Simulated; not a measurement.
System: Ta.

Input file:

```
crystal:
  lattice:
    - [4.9215360451, 0.0, 0.0]
    - [-2.4607680225, 4.2621752407, 0.0]
    - [0.0, 0.0, 2.7541138286]
  atoms:
    - { symbol: Ta, position: [1.0, 1.0, 0.0] }
    - { symbol: Ta, position: [0.3333333333, 0.6666666667, 0.5] }
    - { symbol: Ta, position: [0.6666666667, 0.3333333333, 0.5] }
hamiltonian:
  xc: blyp
  pseudopotentials:
    kind: paw
    paw:
      Ta: "pseudopotentials/Ta.paw"
basis:
  ecutwfc: 420
  fft_grid_basis: typed
kpoints:
  mp_grid: { grid: [8, 8, 13], shift: [0, 0, 0] }
magnetization:
  spin_polarized: false
scf:
  occupations: { method: fermi_dirac, width: 0.1 }
  lower_state_search: "off"
output:
  stress: true
  write_density: true
  write_potential: true
  elf: true
  volumetric_format: npy
```

Below, planes, directions and counts refer to the conventional cell (a = 4.92 Å, b = 4.92 Å, c = 2.75 Å, α = 90.00°, β = 90.00°, γ = 120.00°).

Space group P6/mmm; set up as Ta, omega (AlB2-type); a generated structure, not necessarily the stable one; a base cell at its own volume; computed without spin polarisation.

These are results of DFT, BLYP, plane waves (420 eV) with PAW, scalar-relativistic, not measurements.

**Predict the valence pseudo-density and electron localisation function between the atoms.**

Ta–Ta (2.75 Å): ρ is about 0.39 e/Å³ halfway; the ELF is about 0.40 at the midpoint.
Ta–Ta (2.84 Å): ρ at the midpoint is about 0.29 e/Å³; the ELF is about 0.25 at the midpoint (no shared electron pair shows on this line).

**Does the calculation make it a metal, or give it a gap?**

It is gapless in this calculation (a metal or semimetal).

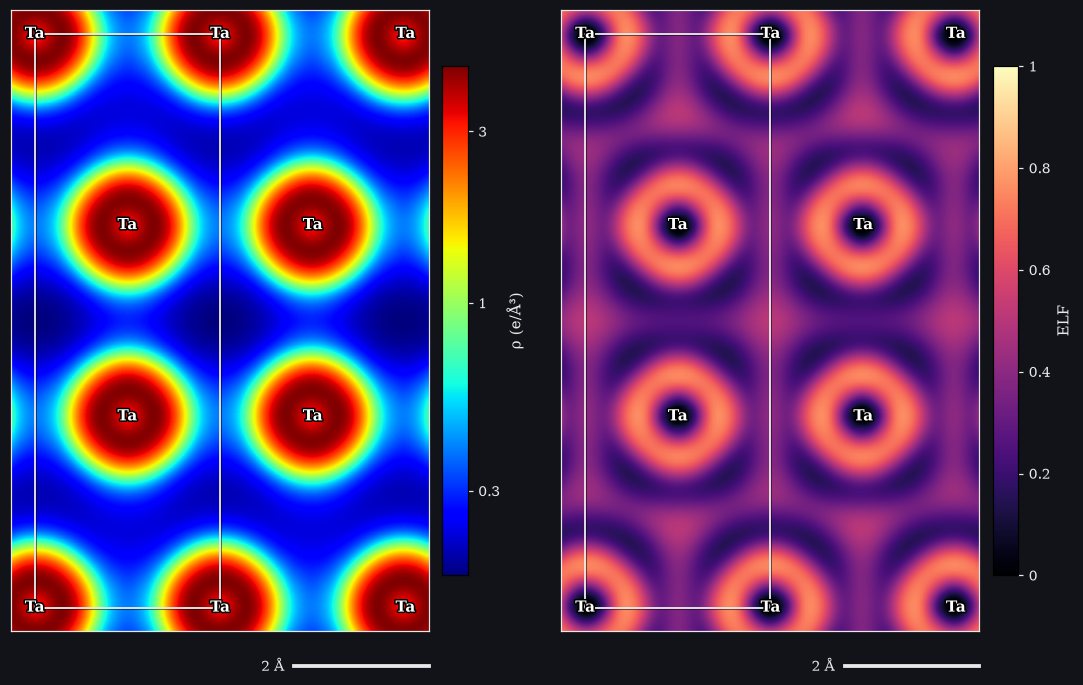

Computed valence pseudo-density and electron localisation function on the (110) plane of the conventional cell, in this order. 

The density is the valence pseudo-density of a PAW calculation; it isn't the true density close to the nuclei.

Run time: the BLYP equation of state behind this (3 atoms in its input) took 1.7 s of wall time on 2 threads of Intel Xeon 6975P-C (Granite Rapids). The host was shared, and the program was a development build.
